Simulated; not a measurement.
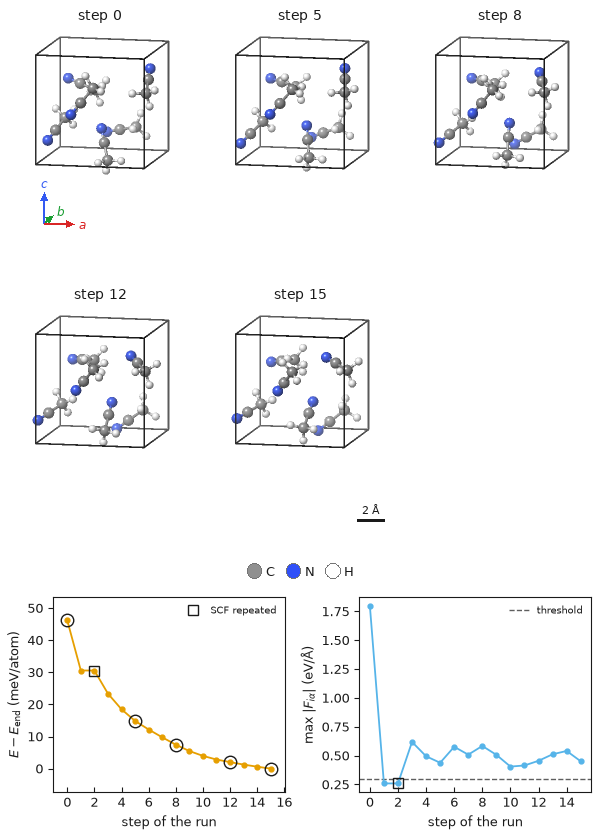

Frames of a relaxation of an amorphous cell of composition H$_{3}$C$_{2}$N, marked on the history of the run. A ball-and-stick model of the cell of the calculation, seen slightly off an axis.

The cell holds 6 CH3CN. The run prepares the start of a later molecular dynamics calculation, from a guessed geometry.

The calculation used DFT PBE-D3(BJ), scalar-relativistic, plane waves, PAW. (plane-wave cutoff 420 eV; k-point mesh 1 × 1 × 1; occupations fermi dirac; smearing width 0.02 eV; no spin polarisation; atoms relaxed in a fixed cell; force threshold 0.3 eV/Å; at most 15 steps)

Question: Describe the path.

Answer: The relaxation stopped without meeting its thresholds, so the last structure isn't shown to be converged. It used up its limit of 15 steps. The atom that moves furthest is an N atom (2.05 Å along [−3 −2 −1]). By element the largest moves are N 2.05 Å, H 1.43 Å, C 1.23 Å. The cell doesn't change. Among the contacts that change: C–H 1.092 → 1.107 Å, C–N 1.178 → 1.163 Å, C–C 1.461 → 1.451 Å. Bond angles that change, for instance: H–C–H 108.8° → 110.9°. The energy falls by 46.1 meV per atom in 14 accepted moves (15 points after the start). Largest force component: 1.8 eV/Å at the start, 0.45 eV/Å at the end. 1 step only repeated the SCF at the same geometry. The forces were under the threshold at step 1 (counted from 0), but the run went on from there. From step 0 to 5: an N atom moves most (0.77 Å), energy −31.3 meV per atom. From step 5 to 8: an N atom moves most (0.58 Å), energy −7.4 meV per atom. From step 8 to 12: an N atom moves most (0.77 Å), energy −5.4 meV per atom. From step 12 to 15: an H atom moves most (0.54 Å), energy −2.0 meV per atom.

```json
{"step": "0", "E − E(0), meV/atom": "0.00", "largest force component, eV/Å": "1.8000", "note": ""}
{"step": "1", "E − E(0), meV/atom": "-15.59", "largest force component, eV/Å": "0.2592", "note": ""}
{"step": "2", "E − E(0), meV/atom": "-15.59", "largest force component, eV/Å": "0.2590", "note": "same geometry, SCF repeated"}
{"step": "3", "E − E(0), meV/atom": "-22.80", "largest force component, eV/Å": "0.6189", "note": ""}
{"step": "4", "E − E(0), meV/atom": "-27.67", "largest force component, eV/Å": "0.4947", "note": ""}
{"step": "5", "E − E(0), meV/atom": "-31.30", "largest force component, eV/Å": "0.4382", "note": ""}
{"step": "6", "E − E(0), meV/atom": "-33.96", "largest force component, eV/Å": "0.5767", "note": ""}
{"step": "7", "E − E(0), meV/atom": "-36.39", "largest force component, eV/Å": "0.5086", "note": ""}
{"step": "8", "E − E(0), meV/atom": "-38.68", "largest force component, eV/Å": "0.5838", "note": ""}
{"step": "9", "E − E(0), meV/atom": "-40.67", "largest force component, eV/Å": "0.5071", "note": ""}
{"step": "10", "E − E(0), meV/atom": "-42.18", "largest force component, eV/Å": "0.4051", "note": ""}
{"step": "11", "E − E(0), meV/atom": "-43.32", "largest force component, eV/Å": "0.4148", "note": ""}
{"step": "12", "E − E(0), meV/atom": "-44.12", "largest force component, eV/Å": "0.4554", "note": ""}
{"step": "13", "E − E(0), meV/atom": "-44.89", "largest force component, eV/Å": "0.5118", "note": ""}
{"step": "14", "E − E(0), meV/atom": "-45.55", "largest force component, eV/Å": "0.5406", "note": ""}
{"step": "15", "E − E(0), meV/atom": "-46.15", "largest force component, eV/Å": "0.4512", "note": ""}
```

Limits of the set-up: the program's low-accuracy preset was used; the periodic images lie only 8.3 Å apart, so the values are limited by the cell's size.

The PBE-D3(BJ) relaxation behind this (36 atoms in its input) lasted 18 s of wall time on one thread of AMD EPYC 9B45 (Zen 5), with a peak memory of 0.57 GiB. Command: `dft run input.yaml --threads 1 --pin off --max-ram 3072MiB --backend cpu --events-out ev --progress --plain --runs-dir out`. The host was shared with other jobs. The program was a development build.
